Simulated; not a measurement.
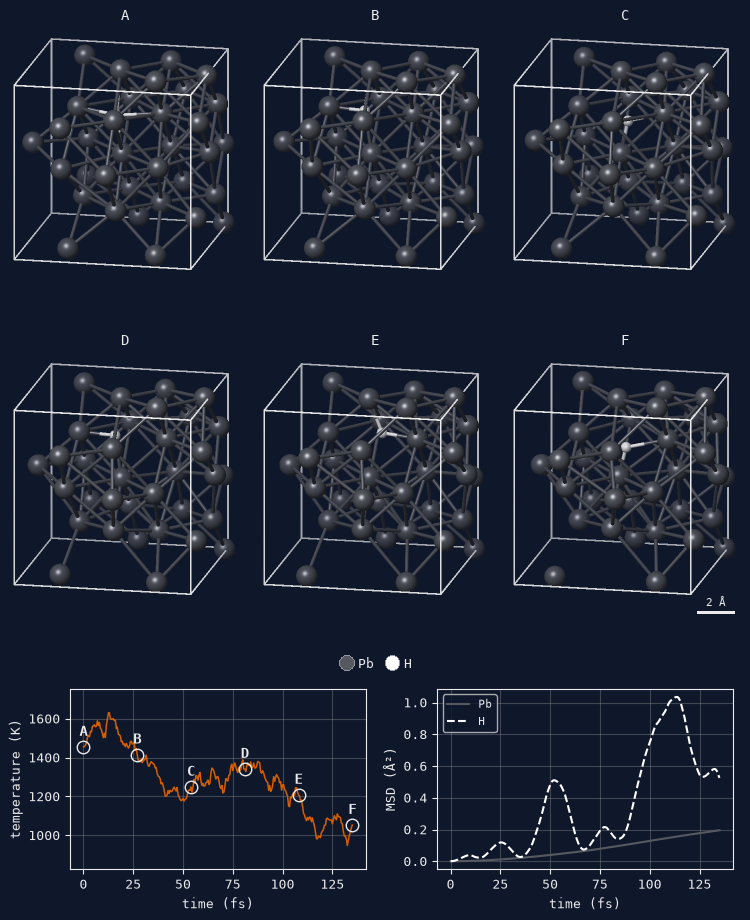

Molecular dynamics of Pb with an interstitial H (33 atoms in the cell), 135 fs long. Frames (A at 0 fs, B at 27 fs, C at 54 fs, D at 81 fs, E at 108 fs, F at 135 fs) and the history of the run. The picture is a ball-and-stick view of the simulation cell, seen slightly off an axis. Bonds to atoms that aren't drawn are left out.

These are results of DFT PBE-D3(BJ), scalar-relativistic, plane waves, PAW, not measurements. Settings: plane-wave cutoff 420 eV; k-point mesh 1 × 1 × 1; Fermi-Dirac smearing 0.15 eV; low-accuracy preset; Langevin thermostat (NVT); set temperature 1500 K; time step 0.5 fs; friction 0.005 per fs.

> Describe the run.

Over the second half the temperature averages 1201 K (spread ±127 K). The potential energy still changes at the end, so equilibrium isn't shown. The potential energy in the second half lies on average 85.9 meV per atom above the first frame. In the second half of the run the atoms are, in the root-mean-square, this far from where they began (common drift taken out): H 0.73 Å, Pb 0.36 Å. The run lasts only 135 fs, too short to tell vibration from diffusion.

Limits of the set-up: the program's low-accuracy preset was used.

Cost: 23 min on 4 threads of AMD EPYC 7R13 Processor (Zen 3), with other jobs on the host, peak memory 1.4 GiB.
